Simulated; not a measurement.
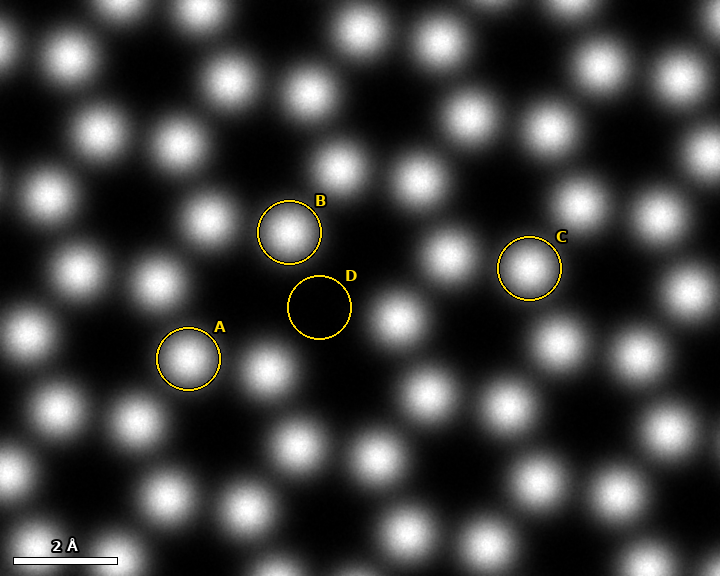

HAADF-like image of Rh (P6_3/mmc, No. 194) along [001]. Simulation: incoherent imaging, intensity Z^1.7 per atom, probe width 0.85 Å, thin sample. Shot noise was added.

The sample is 1 repeat (4.4 Å) thick. One point defect was put into the perfect crystal, without relaxing the atoms around it. Brightness is counted from the darkest point of the image. Host structure: the geometry relaxed at fixed volume with DFT r2SCAN, scalar-relativistic, plane waves, PAW; the starting structure was generated, so it need not be a known form of this composition.

### Which ringed column holds the defect, and does it scatter more or less than its equals?

D; it scatters less. The column holds 1 atom (Rh) through the sample, and one Rh atom is missing, so its peak vanishes.

Timing: the r2SCAN fixed-volume relaxation behind this (2 atoms in its input) took 25 s on 2 threads (processor not recorded). The program was a development build.
